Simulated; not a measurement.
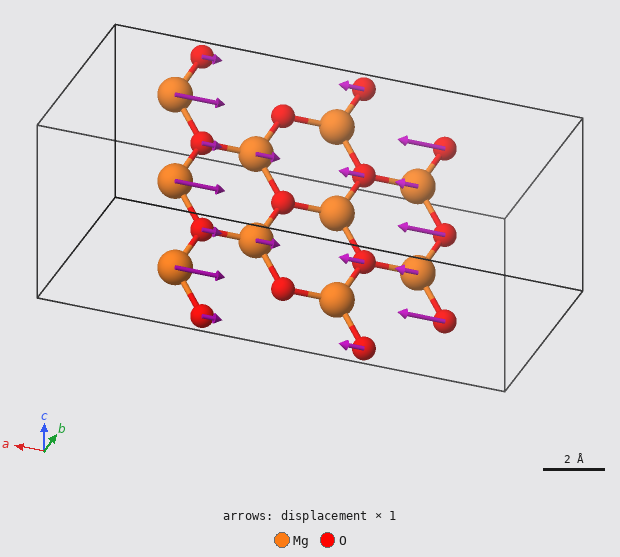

A relaxation of a wire of composition MgO. The starting structure is drawn; purple arrows show the displacements (the part carried along by the change of the cell is left out), at their true length.

Style: ball-and-stick. Shown: the 2 repeat of the cell, with the vacuum cut short, from a free direction.

Case: zigzag ribbon, 4 formula units a period.

Method: DFT PBE, scalar-relativistic, plane waves, PAW.

Input file:
```yaml
crystal:
  lattice:
    - [18.5, 0.0, 0.0]
    - [0.0, 9.3, 0.0]
    - [0.0, 0.0, 3.3016082089]
  atoms:
    - { symbol: Mg, position: [0.2939260121, 0.5, 0.5] }
    - { symbol: Mg, position: [0.448481503, 0.5, 1.0] }
    - { symbol: Mg, position: [0.603036994, 0.5, 0.5] }
    - { symbol: Mg, position: [0.7575924849, 0.5, 0.0] }
    - { symbol: O, position: [0.2424075151, 0.5, 1.0] }
    - { symbol: O, position: [0.396963006, 0.5, 0.5] }
    - { symbol: O, position: [0.551518497, 0.5, 0.0] }
    - { symbol: O, position: [0.7060739879, 0.5, 0.5] }
basis:
  ecutwfc: 420
kpoints:
  mp_grid: { grid: [1, 1, 16] }
hamiltonian:
  xc: pbe
scf:
  occupations: { method: gaussian, width: 0.05 }
output:
  forces: true
  stress: true
  eigenvalues: true
  populations: true
  write_density: true
  write_potential: true
  elf: true
  volumetric_format: npy
relax:
  adjacent_minimum: "off"
  f_tol: 0.02
  max_steps: 45
  cell: { fix: [a, b, alpha, beta, gamma], stress_tol: 0.03 }
```

Run as
```bash
dft run input.yaml --threads 4 --pin off --max-ram 11264MiB --backend cpu --events-out ev --progress --plain --runs-dir out
```

> Describe the change and its energy.

Mg4 moves most relative to the layer's centre: 1.77 Å. By element the largest moves are Mg 1.77 Å, O 1.68 Å. Along the periodic axis the drawn cell goes c 6.603 → 7.699 Å (+16.6 %). Near-neighbour distances that change, for instance: Mg4–O7 3.812 → 1.989 Å, Mg3–O6 3.812 → 2.033 Å, Mg2–O5 3.812 → 2.061 Å, Mg1–Mg2 3.302 → 2.749 Å. New near contacts form, among them: Mg2–O5 (3.81 → 2.06 Å), Mg3–O6 (3.81 → 2.03 Å), Mg4–O7 (3.81 → 1.99 Å). Among the angles between lasting bonds that change: O7–Mg3–O7 120.0° → 178.5°, Mg3–O7–Mg3 120.0° → 178.5°, O8–Mg4–O8 120.0° → 174.2°. Over 14 accepted moves (17 points after the start) the energy falls by 2.314 eV per cell of the calculation. The largest force component goes from 1 to 0.0021 eV/Å. The line search rejected the trial step at point 11 of the run, counted from 0. The SCF was repeated twice at an unchanged geometry on a basis and grid sized afresh for the cell, which shifted the energy by 0.203 eV per cell of the calculation at most.

Time and hardware: the PBE cell relaxation behind this (8 atoms in its input) took 2.6 min (wall time) on 4 threads of Arm Neoverse V1, with a peak memory of 1 GiB. The host was shared with other jobs. The program was a development build.
